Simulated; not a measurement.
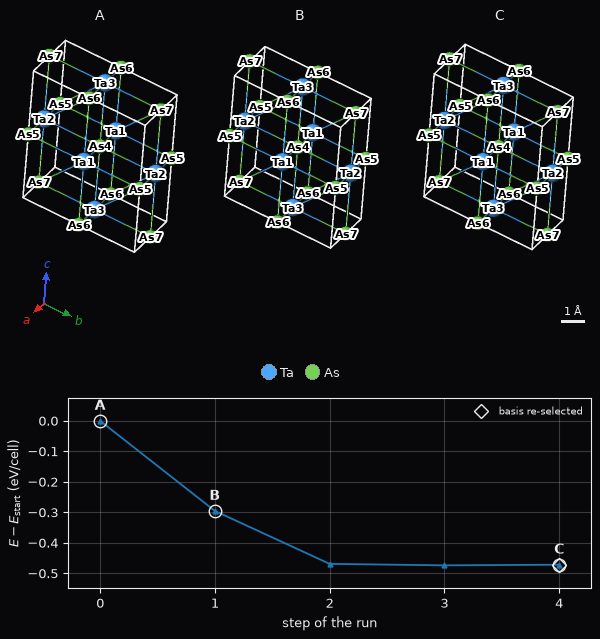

Frames of a relaxation of a crystal of Ta$_{3}$As$_{4}$ (a generated structure, set up in Im-3m) (coarse preliminary run), marked on the history of the run. Style: ball-and-stick. Shown: the cell of the calculation, slightly off an axis.

These are results of DFT PBE, scalar-relativistic, plane waves, PAW, not measurements. (plane-wave cutoff 420 eV; k-point mesh 4 × 4 × 4; occupations gaussian; smearing width 0.1 eV; no spin polarisation; cell and atoms relaxed; force threshold 0.04 eV/Å; at most 70 steps)

**What happens along the run?**

No atom moves by more than 0.005 Å relative to the cell. The volume changes by −9.0 %, with a = b = c 5.698 → 5.521 Å (−3.1 %). Near-neighbour distances that change, for instance: Ta1–Ta2 3.290 → 3.188 Å, Ta1–As4 2.849 → 2.761 Å. The space group stays Im-3m (No. 229). After 3 accepted moves (4 points after the start) the energy has fallen by 0.471 eV per cell of the calculation. All forces vanish by symmetry, so only the cell relaxes. The pressure goes from −10.76 to −0.05 GPa. The SCF was repeated once at an unchanged geometry on a basis and grid sized afresh for the cell, which shifted the energy by 2.1 meV per cell of the calculation at most. Cost: 19 s on 1 thread of Arm Neoverse V2 (shared host), peak memory 0.41 GiB. Energy changes below include the shifts from bases selected anew. From step 0 to 1: volume −13.9 %, energy −0.295 eV per cell of the calculation. From step 1 to 4: volume +5.7 %, energy −0.176 eV per cell of the calculation.

```json
{"step": "0", "E − E(0), meV/atom": "0.00", "pressure, GPa": "-10.76", "volume, Å³/atom": "20.344", "note": ""}
{"step": "1", "E − E(0), meV/atom": "-42.17", "pressure, GPa": "8.70", "volume, Å³/atom": "17.512", "note": ""}
{"step": "2", "E − E(0), meV/atom": "-66.95", "pressure, GPa": "-1.24", "volume, Å³/atom": "18.674", "note": ""}
{"step": "3", "E − E(0), meV/atom": "-67.65", "pressure, GPa": "-0.04", "volume, Å³/atom": "18.511", "note": ""}
{"step": "4", "E − E(0), meV/atom": "-67.35", "pressure, GPa": "-0.05", "volume, Å³/atom": "18.511", "note": "same geometry, new basis"}
```
